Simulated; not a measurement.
**Rh: geometry relaxation**

The run: geometry relaxation of Rh (Pm-3m, 1 atom in the cell). Method and program: DFT, PBE, PAW with the program's default frozen-core files, scalar-relativistic, no spin polarisation.

The structure was built on a prototype by a generator; it need not be a known phase. Its volume is 0.44 times that of the source entry. It belongs to a series of runs on one base structure; here: sc relaxed under pressure, PAW files. Figures and captions count atoms from 1; the log counts them from 0 in places.

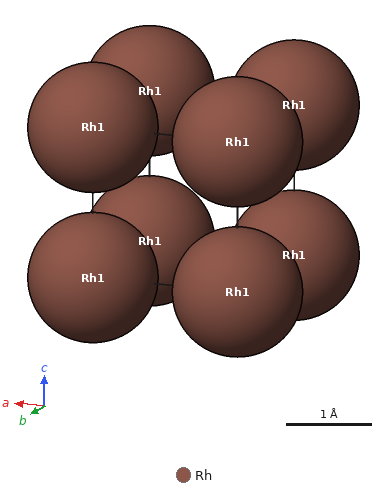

Figure 1. The input geometry (spheres-only view of the cell of the calculation, seen at an oblique angle; atoms are numbered from 1 in the order of the input). An atom can appear more than once, as a periodic image.

### Results in brief

```csv
quantity,value
outcome,converged
space group (tolerance 0.01 Å),Pm-3m (221)
electrons treated,17
free energy,−6381.3052 eV
Fermi energy,55.727 eV
pressure,1600.00 GPa
final volume,6.36 Å³
largest force (length of the vector) at the end,under 0.001 eV/Å
final cell,"a = 1.853 Å, b = 1.853 Å, c = 1.853 Å, α = 90.00°, β = 90.00°, γ = 90.00°"
hardware,"1 thread of Arm Neoverse V1, 24 GiB of memory available, shared host"
wall time,22 s
peak memory,0.29 GiB
```

### Notes

The cell was relaxed to the target pressure of the input; what is minimised is then the enthalpy E + pV.

### Input
```yaml
crystal:
  lattice:
    - [1.8287775006, 0.0, 0.0]
    - [0.0, 1.8287775006, 0.0]
    - [0.0, 0.0, 1.8287775006]
  atoms:
    - { symbol: Rh, position: [0.0, 0.0, 0.0] }
kpoints:
  mp_grid: { grid: [20, 20, 20] }
scf:
  occupations: { method: fermi_dirac, width: 0.08 }
hamiltonian:
  xc: pbe
  pseudopotentials: { kind: paw }
output:
  forces: true
  stress: true
  eigenvalues: true
  write_density: true
  write_potential: true
  elf: true
  volumetric_format: npy
relax:
  f_tol: 0.005
  max_steps: 40
  cell: { p_target: 1600.0, stress_tol: 0.8 }
```

Command:
```bash
dft run input.yaml --threads 1 --pin off --max-ram 3584MiB --backend cpu --events-out ev --progress --plain --runs-dir out
```

### Log
```
Engine: dft, aarch64-unknown-linux-gnu
Pseudopotentials: kind: paw
Pseudopotential: Rh, paw, valence charge 17, recommended cutoff 420 eV (normal), Rh.paw
Functional definition: PBE
  parameter kappa = 0.804
  parameter beta = 0.06672455060314922
  exchange = pbe_x(kappa = kappa, mu = beta*pi^2/3)
  correlation = pbe_c(beta = beta)
Crystal: 1 atoms, lattice volume = 6.116 Å³
Basis set: ecut = 420 eV, 123 PW (Γ), exchange–correlation on 30×30×30 points (8 copies of the dense FFT grid, shifted against one another)
Bands: 13, of which v1, the nominal top of the filled ones, is band 9 counted from 1 (8 counted from 0)
Symmetry: 48 space group operations
Space group: Pm-3m (ITA 221), of the structure as read, at distance tolerance 1.8e-5 Å
k-points: 286 of 8000
Non-local potential: Rh, projectors of the file, l = 0: 3, l = 1: 2, l = 2: 2, l = 3: 1
PAW form: soft (Blöchl's): semilocal exchange-correlation on the pseudo side does not see the compensation charge
PAW one-centre angular grid: Rh, 590 points (default); XC on 64 Gauss nodes
Initial density: superposition of atomic densities (neutral atoms: chi_scale 0, normalization atom), corrected by the library's trained network
Initial wavefunctions: pseudopotential atomic-orbital guess
Functional: x = pbe(κ = 0.804, μ = 0.2195149727645171), c = pbe(β = 0.06672455060314922)
SCF iter   1: F=—  HF=-6385.596385 eV  |F-HF|=—  |Δ(HF+E_count)|=         —  Δρ=6.43e-1  dr2=1.62e1  ethr=1.77e-3  ⟨swp⟩=6.3  Hψ=25092  notcnv=0
preconditioner: auto → none  [metal: Δε(μ)=0.041 eV  Ē_g=27.557 eV  σ=0.080 eV  W_gap=0.13  n_scr=0 (ndim 8)  ℏωp=45.0 eV  f_vac=0.000  D(μ)=0.43/eV (n_scr^D=6)]
SCF iter   2: F=—  HF=-6379.065118 eV  |F-HF|=—  |Δ(HF+E_count)|=    6.53e0  Δρ=2.12e-1  dr2=9.27e-1  ethr=1.77e-3  ⟨swp⟩=4.1  Hψ=12186  notcnv=0  defer=86
SCF iter   3: F=—  HF=-6378.694990 eV  |F-HF|=—  |Δ(HF+E_count)|=   3.70e-1  Δρ=6.42e-2  dr2=7.55e-2  ethr=1.77e-3  ⟨swp⟩=3.0  Hψ=8213  notcnv=0  defer=88
SCF iter   4: F=—  HF=-6378.665906 eV  |F-HF|=—  |Δ(HF+E_count)|=   2.91e-2  Δρ=3.39e-3  dr2=1.55e-4  ethr=4.44e-4  ⟨swp⟩=2.9  Hψ=7333  notcnv=0  defer=88
SCF iter   5: F=—  HF=-6378.665953 eV  |F-HF|=—  |Δ(HF+E_count)|=   4.71e-5  Δρ=2.92e-4  dr2=1.51e-6  ethr=9.10e-7  ⟨swp⟩=2.8  Hψ=6350  notcnv=0  defer=88
SCF iter   6: F=—  HF=-6378.666023 eV  |F-HF|=—  |Δ(HF+E_count)|=   7.02e-5  Δρ=2.56e-5  dr2=4.82e-9  ethr=5.88e-10  ⟨swp⟩=13.5  Hψ=31343  notcnv=0
SCF iter   7: F=-6378.666023 eV  HF=-6378.666023 eV  |F-HF|=1.18e-11  |Δ(HF+E_count)|=   1.07e-9  Δρ=1.84e-6  dr2=4.81e-11  ethr=2.84e-11  ⟨swp⟩=6.2  Hψ=18100  notcnv=0
SCF 1 converged in 7 iterations: F = -6378.666023 eV  dr2 = 4.81e-11
  greatest PAW one-centre occupation: 1.021 electrons in one spin orbital (limit 2), on the Rh atom at site 0 (counted from 0), in its partial waves of l = 1
relax step   1: F+E_penalty+E_count = -6378.66602330 eV  Δ(F+E_penalty+E_count) = +0.000e0 eV  max|allowed force component| = 0.000e0 eV/Å  Δτ_max = 0.0000 Å  P = +1819.325 GPa  Ω = 6.116 Å³  (7 SCF iters, accepted)
Crystal: 1 atoms, lattice volume = 6.967 Å³
Basis set: ecut = 420 eV, 147 PW (Γ), exchange–correlation on 30×30×30 points (8 copies of the dense FFT grid, shifted against one another)
Initial density: handed on by an earlier stage of this run
Initial wavefunctions: those handed on with the density
iter 1 solved again at ethr=6.81e-4 eV; its pass at ethr=3.10e-3 eV (dr2=1.16e-1 eV) is discarded
SCF iter   1: F=—  HF=-6386.525108 eV  |F-HF|=—  |Δ(HF+E_count)|=         —  Δρ=4.99e-2  dr2=1.16e-1  ethr=6.81e-4  ⟨swp⟩=1.0  Hψ=26833  notcnv=0
preconditioner: auto → none  [metal: Δε(μ)=0.026 eV  Ē_g=23.813 eV  σ=0.080 eV  W_gap=0.08  n_scr=0 (ndim 8)  ℏωp=42.2 eV  f_vac=0.000  D(μ)=0.58/eV (n_scr^D=6)]
SCF iter   2: F=—  HF=-6386.487206 eV  |F-HF|=—  |Δ(HF+E_count)|=   3.79e-2  Δρ=4.43e-3  dr2=4.07e-4  ethr=6.81e-4  ⟨swp⟩=3.2  Hψ=7136  notcnv=0
SCF iter   3: F=—  HF=-6386.489182 eV  |F-HF|=—  |Δ(HF+E_count)|=   1.98e-3  Δρ=1.74e-3  dr2=4.30e-5  ethr=2.40e-6  ⟨swp⟩=2.1  Hψ=6176  notcnv=0
SCF iter   4: F=—  HF=-6386.489703 eV  |F-HF|=—  |Δ(HF+E_count)|=   5.20e-4  Δρ=3.92e-4  dr2=3.12e-6  ethr=2.53e-7  ⟨swp⟩=2.2  Hψ=6132  notcnv=0
SCF iter   5: F=—  HF=-6386.489812 eV  |F-HF|=—  |Δ(HF+E_count)|=   1.10e-4  Δρ=1.23e-4  dr2=2.45e-7  ethr=1.84e-8  ⟨swp⟩=2.0  Hψ=6117  notcnv=0
SCF iter   6: F=-6386.489812 eV  HF=-6386.489812 eV  |F-HF|=2.67e-9  |Δ(HF+E_count)|=   8.60e-8  Δρ=2.04e-5  dr2=5.93e-9  ethr=5.88e-10  ⟨swp⟩=9.7  Hψ=24811  notcnv=0
SCF 2 converged in 6 iterations: F = -6386.489812 eV  dr2 = 5.93e-9
  greatest PAW one-centre occupation: 1.013 electrons in one spin orbital (limit 2), on the Rh atom at site 0 (counted from 0), in its partial waves of l = 1
relax step   2: F+E_penalty+E_count = -6386.48981219 eV  Δ(F+E_penalty+E_count) = -7.824e0 eV  max|allowed force component| = 0.000e0 eV/Å  Δτ_max = 0.0000 Å  P = +1183.153 GPa  Ω = 6.967 Å³  energy of the carried Pulay correction = -9.521e-3 eV  (6 SCF iters, dr2 threshold 1.00e-7 eV, rejected (line search))
Crystal: 1 atoms, lattice volume = 6.385 Å³
iter 1 solved again at ethr=2.26e-4 eV; its pass at ethr=3.10e-3 eV (dr2=3.84e-2 eV) is discarded
SCF iter   1: F=—  HF=-6381.522595 eV  |F-HF|=—  |Δ(HF+E_count)|=         —  Δρ=3.08e-2  dr2=3.84e-2  ethr=2.26e-4  ⟨swp⟩=1.0  Hψ=27263  notcnv=0
preconditioner: auto → none  [metal: Δε(μ)=0.020 eV  Ē_g=25.417 eV  σ=0.080 eV  W_gap=0.06  n_scr=0 (ndim 8)  ℏωp=44.1 eV  f_vac=0.000  D(μ)=0.45/eV (n_scr^D=6)]
SCF iter   2: F=—  HF=-6381.510549 eV  |F-HF|=—  |Δ(HF+E_count)|=   1.20e-2  Δρ=3.28e-3  dr2=2.76e-4  ethr=2.26e-4  ⟨swp⟩=2.7  Hψ=6945  notcnv=0
SCF iter   3: F=—  HF=-6381.511435 eV  |F-HF|=—  |Δ(HF+E_count)|=   8.87e-4  Δρ=9.68e-4  dr2=1.30e-5  ethr=1.62e-6  ⟨swp⟩=2.1  Hψ=6103  notcnv=0
SCF iter   4: F=—  HF=-6381.511641 eV  |F-HF|=—  |Δ(HF+E_count)|=   2.06e-4  Δρ=2.27e-4  dr2=8.66e-7  ethr=7.63e-8  ⟨swp⟩=2.2  Hψ=6143  notcnv=0
SCF iter   5: F=—  HF=-6381.511725 eV  |F-HF|=—  |Δ(HF+E_count)|=   8.36e-5  Δρ=6.41e-5  dr2=4.68e-8  ethr=5.09e-9  ⟨swp⟩=2.1  Hψ=6099  notcnv=0
SCF iter   6: F=-6381.511725 eV  HF=-6381.511725 eV  |F-HF|=1.93e-10  |Δ(HF+E_count)|=   1.58e-8  Δρ=1.00e-5  dr2=1.00e-9  ethr=1.51e-11  ⟨swp⟩=9.6  Hψ=24302  notcnv=0
SCF 3 converged in 6 iterations: F = -6381.511725 eV  dr2 = 1.00e-9
  greatest PAW one-centre occupation: 1.018 electrons in one spin orbital (limit 2), on the Rh atom at site 0 (counted from 0), in its partial waves of l = 1
relax step   3: F+E_penalty+E_count = -6381.51172474 eV  Δ(F+E_penalty+E_count) = -2.846e0 eV  max|allowed force component| = 0.000e0 eV/Å  Δτ_max = 0.0000 Å  P = +1583.041 GPa  Ω = 6.385 Å³  energy of the carried Pulay correction = -3.147e-3 eV  (6 SCF iters, accepted)
Crystal: 1 atoms, lattice volume = 6.365 Å³
iter 1 solved again at ethr=4.25e-7 eV; its pass at ethr=3.10e-3 eV (dr2=7.22e-5 eV) is discarded
SCF iter   1: F=—  HF=-6381.312496 eV  |F-HF|=—  |Δ(HF+E_count)|=         —  Δρ=1.22e-3  dr2=6.07e-5  ethr=4.25e-7  ⟨swp⟩=2.2  Hψ=24238  notcnv=0
preconditioner: auto → none  [metal: Δε(μ)=0.032 eV  Ē_g=25.427 eV  σ=0.080 eV  W_gap=0.10  n_scr=0 (ndim 8)  ℏωp=44.2 eV  f_vac=0.000  D(μ)=0.47/eV (n_scr^D=6)]
SCF iter   2: F=—  HF=-6381.312559 eV  |F-HF|=—  |Δ(HF+E_count)|=   6.36e-5  Δρ=1.38e-4  dr2=4.36e-7  ethr=3.57e-7  ⟨swp⟩=2.4  Hψ=5735  notcnv=0
SCF iter   3: F=—  HF=-6381.312561 eV  |F-HF|=—  |Δ(HF+E_count)|=   1.30e-6  Δρ=4.62e-5  dr2=2.44e-8  ethr=5.88e-10  ⟨swp⟩=11.1  Hψ=26982  notcnv=0
SCF iter   4: F=-6381.312561 eV  HF=-6381.312561 eV  |F-HF|=1.13e-9  |Δ(HF+E_count)|=   3.02e-7  Δρ=1.14e-5  dr2=2.45e-9  ethr=1.43e-10  ⟨swp⟩=8.9  Hψ=22273  notcnv=0
SCF 4 converged in 4 iterations: F = -6381.312561 eV  dr2 = 2.45e-9
relax step   4: F+E_penalty+E_count = -6381.31256108 eV  Δ(F+E_penalty+E_count) = +1.992e-1 eV  max|allowed force component| = 0.000e0 eV/Å  Δτ_max = 0.0000 Å  P = +1599.403 GPa  Ω = 6.365 Å³  energy of the carried Pulay correction = -2.917e-3 eV  (4 SCF iters, accepted)
Initial wavefunctions: pseudopotential atomic-orbital guess (no wavefunctions were taken with the density)
iter 1 solved again at ethr=2.58e-8 eV; its pass at ethr=3.10e-3 eV (dr2=4.39e-6 eV) is discarded
SCF iter   1: F=—  HF=-6381.315190 eV  |F-HF|=—  |Δ(HF+E_count)|=         —  Δρ=1.17e-3  dr2=3.77e-6  ethr=2.58e-8  ⟨swp⟩=4.0  Hψ=34554  notcnv=0
preconditioner: auto → none  [metal: Δε(μ)=0.031 eV  Ē_g=25.424 eV  σ=0.080 eV  W_gap=0.10  n_scr=0 (ndim 8)  ℏωp=44.2 eV  f_vac=0.000  D(μ)=0.47/eV (n_scr^D=6)]
SCF iter   2: F=—  HF=-6381.315312 eV  |F-HF|=—  |Δ(HF+E_count)|=   1.22e-4  Δρ=5.76e-4  dr2=7.70e-7  ethr=2.22e-8  ⟨swp⟩=2.1  Hψ=6059  notcnv=0
SCF iter   3: F=—  HF=-6381.315324 eV  |F-HF|=—  |Δ(HF+E_count)|=   1.15e-5  Δρ=8.52e-5  dr2=2.71e-8  ethr=4.53e-9  ⟨swp⟩=1.0  Hψ=3725  notcnv=0
SCF iter   4: F=-6381.315324 eV  HF=-6381.315324 eV  |F-HF|=1.37e-9  |Δ(HF+E_count)|=   2.78e-7  Δρ=7.43e-6  dr2=4.44e-10  ethr=1.51e-11  ⟨swp⟩=9.7  Hψ=23265  notcnv=0
SCF 5 converged in 4 iterations: F = -6381.315324 eV  dr2 = 4.44e-10
relax step   5: F+E_penalty+E_count = -6381.31532413 eV  Δ(F+E_penalty+E_count) = -2.763e-3 eV  max|allowed force component| = 0.000e0 eV/Å  Δτ_max = 0.0000 Å  P = +1599.171 GPa  Ω = 6.365 Å³  stress off target by 8.29e-1 GPa  SCF on the basis re-selected at this cell (its energy is not comparable with the rows above)  (4 SCF iters)
basis re-selected at this cell: Δ(F+E_penalty+E_count) = -2.763e-3 eV, ΔP = -0.232 GPa vs the last step (what re-selecting the basis moved, of the pressure what is left beyond the Pulay correction that the steps carried, after the strain that the cell walked since its last selection, with what the two solves' SCF thresholds leave and, on support functions, any second-order correction that the steps lacked; it is no measure of the basis error at this ecutwfc). This SCF's stress stands 8.29e-1 GPa from its target on what of the cell is left free (relax.cell.stress_tol is 8.00e-1 GPa) and its largest allowed force component is 0.00e0 eV/Å (relax.f_tol is 5.00e-3 eV/Å): not within both, so this SCF does not close the relaxation
Crystal: 1 atoms, lattice volume = 6.364 Å³
iter 1 solved again at ethr=1.06e-9 eV; its pass at ethr=3.10e-3 eV (dr2=1.80e-7 eV) is discarded
SCF iter   1: F=—  HF=-6381.305124 eV  |F-HF|=—  |Δ(HF+E_count)|=         —  Δρ=6.15e-5  dr2=1.50e-7  ethr=1.06e-9  ⟨swp⟩=2.3  Hψ=24453  notcnv=0
preconditioner: auto → none  [metal: Δε(μ)=0.031 eV  Ē_g=25.427 eV  σ=0.080 eV  W_gap=0.10  n_scr=0 (ndim 8)  ℏωp=44.2 eV  f_vac=0.000  D(μ)=0.47/eV (n_scr^D=6)]
SCF iter   2: F=-6381.305208 eV  HF=-6381.305208 eV  |F-HF|=3.48e-9  |Δ(HF+E_count)|=   8.36e-5  Δρ=1.23e-5  dr2=3.04e-9  ethr=5.88e-10  ⟨swp⟩=7.0  Hψ=22049  notcnv=0
SCF 6 converged in 2 iterations: F = -6381.305208 eV  dr2 = 3.04e-9
relax step   6: F+E_penalty+E_count = -6381.30520761 eV  Δ(F+E_penalty+E_count) = +1.012e-2 eV  max|allowed force component| = 0.000e0 eV/Å  Δτ_max = 0.0000 Å  P = +1600.004 GPa  Ω = 6.364 Å³  energy of the carried Pulay correction = +1.056e-5 eV  (2 SCF iters, dr2 threshold 1.00e-7 eV, accepted)
iter 1 solved again at ethr=1.12e-9 eV; its pass at ethr=3.10e-3 eV (dr2=1.91e-7 eV) is discarded
SCF iter   1: F=—  HF=-6381.305124 eV  |F-HF|=—  |Δ(HF+E_count)|=         —  Δρ=6.11e-6  dr2=8.20e-10  ethr=1.12e-9  ⟨swp⟩=5.1  Hψ=37112  notcnv=0
SCF iter   2: F=-6381.305208 eV  HF=-6381.305208 eV  |F-HF|=1.14e-9  |Δ(HF+E_count)|=   8.37e-5  Δρ=1.04e-5  dr2=1.47e-9  ethr=4.82e-12  ⟨swp⟩=7.5  Hψ=26973  notcnv=0
SCF 7 converged in 2 iterations: F = -6381.305208 eV  dr2 = 1.47e-9
relax step   7: F+E_penalty+E_count = -6381.30520761 eV  Δ(F+E_penalty+E_count) = -5.157e-10 eV  max|allowed force component| = 0.000e0 eV/Å  Δτ_max = 0.0000 Å  P = +1600.003 GPa  Ω = 6.364 Å³  stress off target by 3.30e-3 GPa  SCF on the basis re-selected at this cell (its energy is not comparable with the rows above)  (2 SCF iters)
```

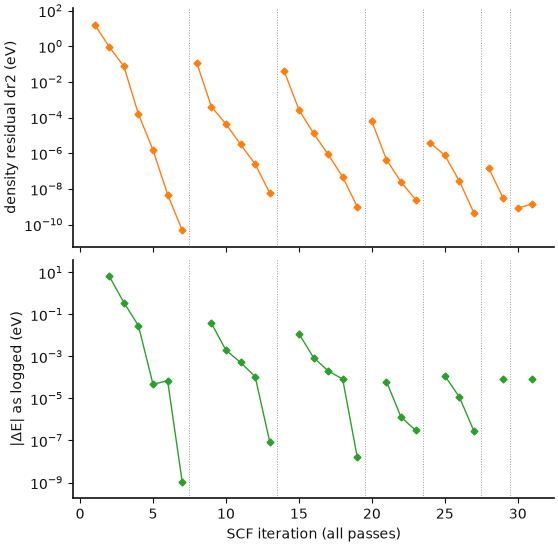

Figure 2. Convergence of the self-consistent field: density residual dr2 and size of the energy change against the SCF iteration. The dotted lines part the SCF passes of the relaxation: geometry steps, rejected trials and re-solves on a re-selected basis. The 7 passes take 2 to 7 iterations each, 31 in all.

```
basis re-selected at this cell: Δ(F+E_penalty+E_count) = -5.157e-10 eV, ΔP = -0.001 GPa vs the last step (what re-selecting the basis moved, of the pressure what is left beyond the Pulay correction that the steps carried, after the strain that the cell walked since its last selection, with what the two solves' SCF thresholds leave and, on support functions, any second-order correction that the steps lacked; it is no measure of the basis error at this ecutwfc). This SCF's stress stands 3.30e-3 GPa from its target on what of the cell is left free (relax.cell.stress_tol is 8.00e-1 GPa) and its largest allowed force component is 0.00e0 eV/Å (relax.f_tol is 5.00e-3 eV/Å): within both
SCF converged after 2 iterations
Free energy (F): -6381.305208 eV
Harris-Foulkes:  -6381.305208 eV  (|F-HF|=1.14e-9)
Internal energy: -6381.295279 eV  (E = F + TS)
E sigma→0 (E₀):  -6381.300243 eV
Entropy (-TS):   -0.009928 eV (-9.928 meV/atom)
Fermi energy:    55.726666 eV
--- Per-component energies (eV) ---
  E_band       = 381.063994
  E_kinetic    = 642.181871
  E_local      = -717.797928  (includes V_loc(G=0)·N_el)
  E_nonlocal   = 391.105156
  E_hartree    = 328.781865
  E_xc         = -235.965027
  E_vxc        = -297.824009  (∫ρ·V_xc dr)
  E_paw        = -3603.819908  (= ΣΔE_a)
  E_vpaw       = -294.164520  (= ΣTr[D̂ρ^β])
  E_aug_tail   = 0.000811  (compensation charges beyond the density's cutoff)
  E_ewald      = -3185.782119
  E_smearing   = -0.009928  (= −TS)
  E_closure    = 0.000000  (closes the sum)
  Σ components = -6381.305208   (vs F -6381.305208, Δ=0.00e0)
--- Forces (eV/Å), atoms counted from 1 ---
  atom   1  Rh    -0.00000000     0.00000000     0.00000000
  max |Σ_I F_I| component: 4.11e-32 eV/Å
--- Stress (GPa, compression-positive) ---
     1600.003295      -0.000000       0.000000
       -0.000000    1600.003295       0.000000
        0.000000       0.000000    1600.003295
  P = ⅓ Tr σ = 1600.0033 GPa (16000.033 kbar)
--- Band table (eV; the first three rows and the last of 286) ---
  k-point 0: bands = ["-31.0116", "7.1129", "7.1129", "7.1129", "37.4338", "37.4338", "42.2233", "58.5770", "58.5770", "58.5770", "78.6754", "78.6754", "78.6754"]
  k-point 1: bands = ["-30.9647", "6.8169", "7.1365", "7.1365", "37.4822", "37.7704", "42.4247", "58.2183", "58.2183", "58.6023", "77.9641", "79.0481", "79.0481"]
  k-point 2: bands = ["-30.8276", "5.9910", "7.2057", "7.2057", "37.6244", "38.6578", "43.0788", "57.2506", "57.2506", "58.6760", "76.2324", "80.0196", "80.0196"]
  k-point 285: bands = ["-25.0174", "0.9390", "0.9390", "0.9390", "37.8275", "37.8275", "37.8275", "57.1833", "65.7784", "65.7784", "84.7594", "84.7594", "84.7594"]
--- Relaxed structure (5 steps of the walk, 4 accepted, 2 SCFs on fresh bases) ---
  F+E_penalty+E_count = -6381.30520761 eV   max|allowed force component| = 0.000e0 eV/Å   (the final SCF, on the basis selected at the relaxed cell)
  cell:  # Å, volume = 6.3639 Å³
    - [1.85314093226454, -6.4197664812907865e-34, -1.2839532962581572e-34]
    - [-1.1555579666323415e-33, 1.85314093226454, -9.62964972193618e-35]
    - [-1.2839532962581572e-34, -9.62964972193618e-35, 1.85314093226454]
  atoms:
    - { symbol: Rh, position: [0.0, 0.0, 0.0] }
```

### File rho_z.tsv
```
# z_ang	rho[e/angstrom^3]
# format = dft-planar-average/11
# lattice	1.853140932	-0.000000000	-0.000000000
# lattice	-0.000000000	1.853140932	-0.000000000
# lattice	-0.000000000	-0.000000000	1.853140932
# sites	1
# site	45	0.000000000	0.000000000	0.000000000
0.000000	4.705084e0
0.123543	4.503070e0
0.247085	3.943661e0
0.370628	3.158638e0
0.494171	2.335125e0
0.617714	1.637875e0
0.741256	1.163483e0
0.864799	9.403989e-1
0.988342	9.403989e-1
1.111885	1.163483e0
1.235427	1.637875e0
1.358970	2.335125e0
1.482513	3.158638e0
1.606055	3.943661e0
1.729598	4.503070e0
```

### Trajectory as extended XYZ (Å, eV, eV/Å), 7 frames, from step=1 to step=7
```
1
Lattice="1.8288 0.0000 0.0000 0.0000 1.8288 0.0000 0.0000 0.0000 1.8288" Properties=species:S:1:pos:R:3:forces:R:3 step=1 energy=-6378.66602 pressure_GPa=1819.32
Rh    0.0000    0.0000    0.0000    0.0000   0.0000   0.0000
1
Lattice="1.9099 0.0000 0.0000 0.0000 1.9099 0.0000 0.0000 0.0000 1.9099" Properties=species:S:1:pos:R:3:forces:R:3 step=2 energy=-6386.48981 pressure_GPa=1183.15 accepted=F
Rh    0.0000    0.0000    0.0000    0.0000   0.0000   0.0000
1
Lattice="1.8552 0.0000 0.0000 0.0000 1.8552 0.0000 0.0000 0.0000 1.8552" Properties=species:S:1:pos:R:3:forces:R:3 step=3 energy=-6381.51173 pressure_GPa=1583.04
Rh    0.0000    0.0000    0.0000    0.0000   0.0000   0.0000
1
Lattice="1.8532 0.0000 0.0000 0.0000 1.8532 0.0000 0.0000 0.0000 1.8532" Properties=species:S:1:pos:R:3:forces:R:3 step=4 energy=-6381.31256 pressure_GPa=1599.40
Rh    0.0000    0.0000    0.0000    0.0000   0.0000   0.0000
1
Lattice="1.8532 0.0000 0.0000 0.0000 1.8532 0.0000 0.0000 0.0000 1.8532" Properties=species:S:1:pos:R:3:forces:R:3 step=5 energy=-6381.31532 pressure_GPa=1599.17
Rh    0.0000    0.0000    0.0000    0.0000   0.0000   0.0000
1
Lattice="1.8531 0.0000 0.0000 0.0000 1.8531 0.0000 0.0000 0.0000 1.8531" Properties=species:S:1:pos:R:3:forces:R:3 step=6 energy=-6381.30521 pressure_GPa=1600.00
Rh    0.0000    0.0000    0.0000    0.0000   0.0000   0.0000
1
Lattice="1.8531 0.0000 0.0000 0.0000 1.8531 0.0000 0.0000 0.0000 1.8531" Properties=species:S:1:pos:R:3:forces:R:3 step=7 energy=-6381.30521 pressure_GPa=1600.00
Rh    0.0000    0.0000    0.0000    0.0000   0.0000   0.0000
```

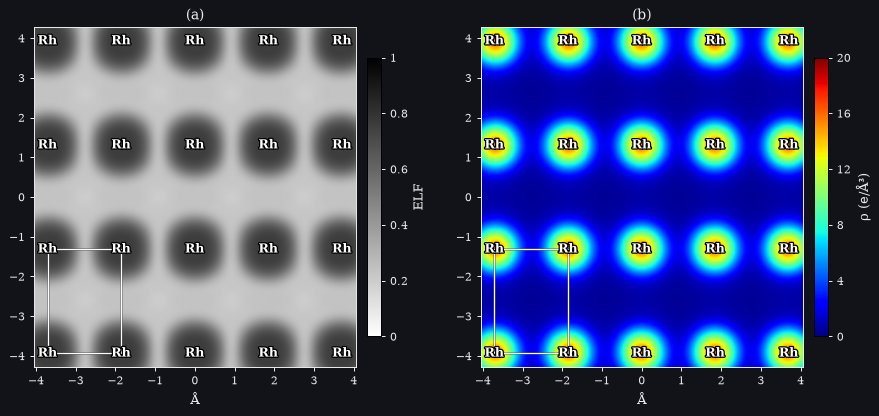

Figure 3. (a) ELF; (b) valence electron density on the (011) plane of the conventional cell. The section cuts through Rh sites. Rh–Rh (1.85 Å): ρ is about 2 e/Å³ halfway; the ELF is about 0.25 at the midpoint; no localised pair between them. Away from the nuclei the density in this plane falls to 0.45 e/Å³ at its lowest. The strong features right at Rh lie inside the PAW spheres (semicore, d or f shells) and say nothing about bonding. The fields are those of the smooth PAW valence density.
